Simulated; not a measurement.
A series of calculations on Zr12C

### Relaxation

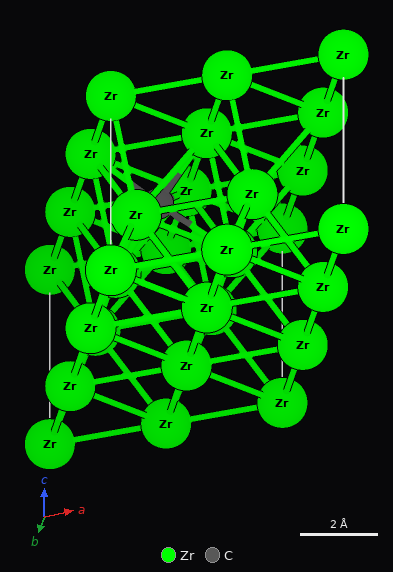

A defect cell of composition Zr12C, before the relaxation. Style: ball-and-stick. Shown: the cell of the calculation, from a free direction.

It is an interstitial C in hcp Zr. The run prepares the start of a later molecular dynamics calculation, from a guessed geometry.

Theory: DFT PBE-D3(BJ), scalar-relativistic, plane waves, PAW.

Input
```yaml
accuracy: low
crystal:
  lattice:
    - [6.46, 0.0, 0.0]
    - [-4.845, 8.391786, 0.0]
    - [0.0, 0.0, 5.14539]
  atoms:
    - { symbol: Zr, position: [0.0, 0.0, 0.0] }
    - { symbol: Zr, position: [0.1666667, 0.2222222, 0.5] }
    - { symbol: Zr, position: [0.0, 0.3333333, 0.0] }
    - { symbol: Zr, position: [0.1666667, 0.5555556, 0.5] }
    - { symbol: Zr, position: [0.0, 0.6666667, 0.0] }
    - { symbol: Zr, position: [0.1666667, 0.8888889, 0.5] }
    - { symbol: Zr, position: [0.5, 0.0, 0.0] }
    - { symbol: Zr, position: [0.6666667, 0.2222222, 0.5] }
    - { symbol: Zr, position: [0.5, 0.3333333, 0.0] }
    - { symbol: Zr, position: [0.6666667, 0.5555556, 0.5] }
    - { symbol: Zr, position: [0.5, 0.6666667, 0.0] }
    - { symbol: Zr, position: [0.6666667, 0.8888889, 0.5] }
    - { symbol: C, position: [0.319552, 0.4436023, 0.7488018] }
basis:
  ecutwfc: 420.0
kpoints:
  mp_grid: { grid: [3, 2, 3] }
hamiltonian:
  xc: pbe
  dispersion: d3bj
scf:
  occupations: { method: fermi_dirac, width: 0.1 }
  lower_state_search: "off"
relax:
  f_tol: 0.08
  max_steps: 25
  adjacent_minimum: "off"
```

Launched with:
```bash
dft run input.yaml --threads 2 --pin off --max-ram 5120MiB --backend cpu --events-out ev --progress --plain --runs-dir out
```

**Where does the relaxation end?**

C13 moves most: 0.079 Å roughly along +a. By element the largest moves are C 0.079 Å, Zr 0.050 Å. The cell stays as it was. Among the contacts that change: Zr10–C13 2.326 → 2.260 Å, Zr1–Zr5 3.230 → 3.171 Å, Zr3–C13 2.206 → 2.260 Å, Zr5–Zr7 3.230 → 3.177 Å. Bond angles that change, for instance: Zr2–C13–Zr11 175.7° → 179.9°, Zr9–C13–Zr10 86.1° → 89.6°, Zr3–C13–Zr10 176.9° → 180.0°. The energy falls by 77.5 meV per cell of the calculation in 2 accepted moves (3 points after the start). The largest force component goes from 1.1 to 0.017 eV/Å. The line search rejected the trial step at point 1 of the run, counted from 0. The run took 77 s on 2 threads of Arm Neoverse N1 (shared host), peak memory 0.67 GiB.

The structure at the end:

```
CELL_PARAMETERS angstrom
6.46000 0.00000 0.00000
-4.84500 8.39179 0.00000
0.00000 0.00000 5.14539
ATOMIC_POSITIONS crystal
Zr 0.99799 0.99769 0.00439
Zr 0.16573 0.22249 0.50066
Zr 0.00175 0.33388 0.00242
Zr 0.16687 0.55492 0.49907
Zr 0.00279 0.67203 0.00343
Zr 0.16698 0.89014 0.49900
Zr 0.49695 0.99836 0.00135
Zr 0.66174 0.21672 0.49630
Zr 0.49787 0.33387 0.00043
Zr 0.66281 0.55474 0.49722
Zr 0.49926 0.66639 0.99897
Zr 0.66652 0.89131 0.49568
C 0.33229 0.44440 0.74988
```

After the run, drawn alike:

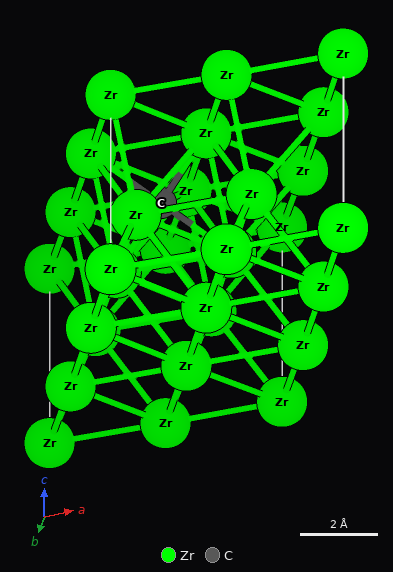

Limits of the set-up: the k-point mesh may be coarse for a cell with partly filled bands; the program's low-accuracy preset was used; the periodic images lie only 5.1 Å apart, so the values are limited by the cell's size.

### Dynamics

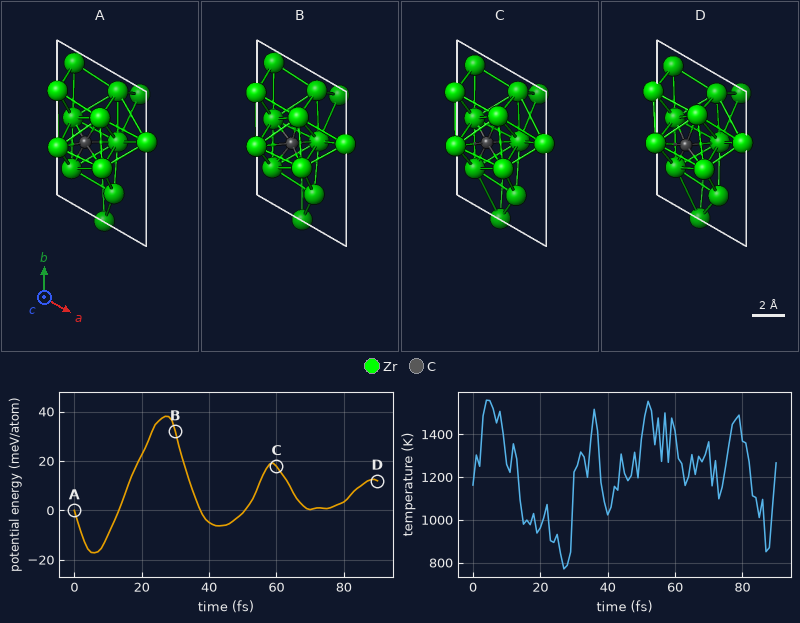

First-principles dynamics of Zr with an interstitial C (13 atoms in the cell), 90 fs long. It starts from the last geometry of an earlier run, with fresh velocities. Frames (A at 0 fs, B at 30 fs, C at 60 fs, D at 90 fs) and the history of the run. The picture is a ball-and-stick view of the simulation cell, seen along the c axis. Bonds to atoms that aren't drawn are left out.

The calculation used DFT PBE-D3(BJ), scalar-relativistic, plane waves, PAW. Set-up: plane-wave cutoff 420 eV; k-point mesh 3 × 2 × 3; Fermi-Dirac smearing 0.1 eV; low-accuracy preset; Langevin thermostat (NVT); set temperature 1260 K; time step 1 fs; friction 0.05 per fs.

Input file:
```yaml
accuracy: low
crystal:
  lattice:
    - [6.46, 0.0, 0.0]
    - [-4.845, 8.391786, 0.0]
    - [0.0, 0.0, 5.14539]
  atoms:
    - { symbol: Zr, position: [-0.0729238, -0.04122504, 0.06830893] }
    - { symbol: Zr, position: [0.16267172, 0.22453734, 0.47963797] }
    - { symbol: Zr, position: [0.01039581, 0.31019671, -0.03982982] }
    - { symbol: Zr, position: [0.17801737, 0.55783512, 0.4755145] }
    - { symbol: Zr, position: [0.00477509, 0.67487933, -0.03335207] }
    - { symbol: Zr, position: [0.19313737, 0.91649343, 0.52539053] }
    - { symbol: Zr, position: [0.52968497, 0.00696233, 0.00820451] }
    - { symbol: Zr, position: [0.637812, 0.22085004, 0.48918962] }
    - { symbol: Zr, position: [0.50529918, 0.33956179, 0.00397082] }
    - { symbol: Zr, position: [0.67904892, 0.56843299, 0.47690502] }
    - { symbol: Zr, position: [0.48122031, 0.65786122, -0.00875655] }
    - { symbol: Zr, position: [0.68028325, 0.89602583, 0.55918337] }
    - { symbol: C, position: [0.31588764, 0.44534812, 0.70850058] }
basis:
  ecutwfc: 420.0
kpoints:
  mp_grid: { grid: [3, 2, 3] }
hamiltonian:
  xc: pbe
  dispersion: d3bj
scf:
  occupations: { method: fermi_dirac, width: 0.1 }
  lower_state_search: "off"
md:
  timestep: 1
  n_steps: 90
  ensemble: nvt_langevin
  temperature: 1260.0
  initial_velocities: maxwell_boltzmann
  seed: 302006
  friction: 0.05
```

Run as
```bash
dft run input.yaml --threads 2 --pin off --max-ram 5120MiB --backend cpu --events-out ev --progress --plain --runs-dir out
```

Q: What happens in this trajectory?

A: Over the second half the temperature averages 1273 K (spread ±157 K). The potential energy in the second half lies on average 6.0 meV per atom above the first frame. Root-mean-square distances from the starting positions over the second half, with the common drift of all atoms taken out: Zr 0.22 Å, C 0.20 Å. The run lasts only 90 fs, too short to tell vibration from diffusion.

Limits of the set-up: the k-point mesh may be coarse for a cell with partly filled bands; the program's low-accuracy preset was used; the periodic images lie only 5.1 Å apart, so the values are limited by the cell's size.

Cost: 30 min on 2 threads of Arm Neoverse N1, with other jobs on the host, peak memory 0.92 GiB.

### Energy conservation

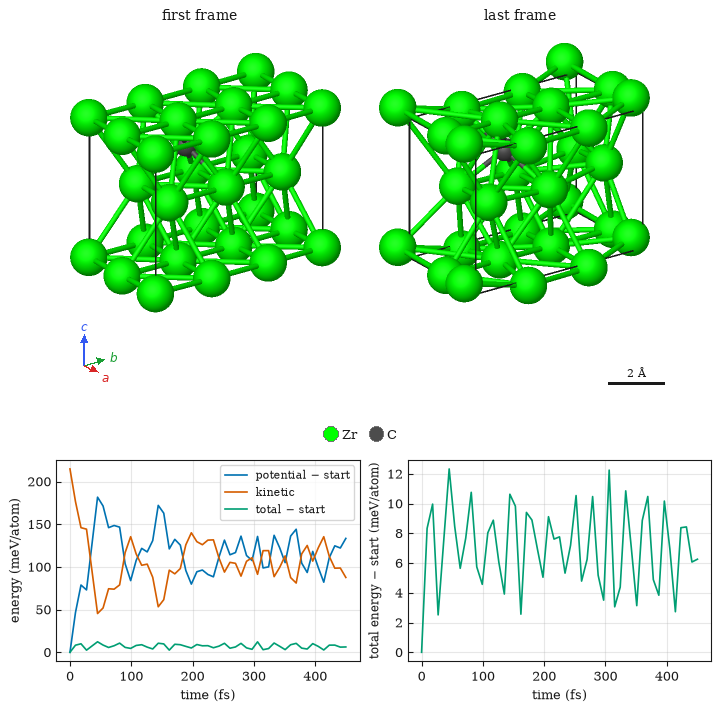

First-principles dynamics of Zr with an interstitial C (13 atoms in the cell), 450 fs long. The picture is a ball-and-stick view of the simulation cell, seen slightly off an axis. Bonds to atoms that aren't drawn are left out.

Method: DFT PBE-D3(BJ), scalar-relativistic, plane waves, PAW. Set-up: plane-wave cutoff 420 eV; k-point mesh 3 × 2 × 3; Fermi-Dirac smearing 0.1 eV; low-accuracy preset; constant energy (NVE); velocities drawn for 1800 K; time step 9 fs.

Input
```yaml
accuracy: low
crystal:
  lattice:
    - [6.46, 0.0, 0.0]
    - [-4.845, 8.391786, 0.0]
    - [0.0, 0.0, 5.14539]
  atoms:
    - { symbol: Zr, position: [-0.00201325, -0.00230712, 0.00438855] }
    - { symbol: Zr, position: [0.16572866, 0.22249005, 0.50065913] }
    - { symbol: Zr, position: [0.00175296, 0.33387683, 0.00241886] }
    - { symbol: Zr, position: [0.1668714, 0.55492282, 0.49907474] }
    - { symbol: Zr, position: [0.00279424, 0.67202956, 0.00342927] }
    - { symbol: Zr, position: [0.1669807, 0.89013643, 0.49900225] }
    - { symbol: Zr, position: [0.49694913, -0.00163726, 0.00135352] }
    - { symbol: Zr, position: [0.66173679, 0.21672301, 0.49629508] }
    - { symbol: Zr, position: [0.49787047, 0.33386676, 0.00042884] }
    - { symbol: Zr, position: [0.66281129, 0.55474053, 0.49722203] }
    - { symbol: Zr, position: [0.49926457, 0.66638568, -0.00103206] }
    - { symbol: Zr, position: [0.66651562, 0.89130867, 0.49567778] }
    - { symbol: C, position: [0.3322896, 0.44439974, 0.7498838] }
basis:
  ecutwfc: 420.0
kpoints:
  mp_grid: { grid: [3, 2, 3] }
hamiltonian:
  xc: pbe
  dispersion: d3bj
scf:
  occupations: { method: fermi_dirac, width: 0.1 }
  lower_state_search: "off"
md:
  timestep: 9.0
  n_steps: 50
  ensemble: nve
  temperature: 1800.0
  initial_velocities: maxwell_boltzmann
  seed: 325222
```

Launched with:
```bash
dft run input.yaml --threads 2 --pin off --max-ram 5120MiB --backend cpu --events-out ev --progress --plain --runs-dir out
```

Question: Check the integration.

Answer: The total energy moves between 0 and 12 meV per atom from its start, in jumps that begin near 0 fs. That is too much for reliable dynamics. The time step of 9 fs is long for the fastest vibrations here (lightest element carbon). The mean temperature in the second half is 898 K (standard deviation 124 K). The first frame carries almost no forces, so kinetic energy first flows into potential energy: the temperature drops from 1800 to 381 K within 45 fs, and without a thermostat its mean stays below the start. The potential energy in the second half lies on average 115 meV per atom above the first frame.

Limits of the set-up: the k-point mesh may be coarse for a cell with partly filled bands; the program's low-accuracy preset was used; the periodic images lie only 5.1 Å apart, so the values are limited by the cell's size.
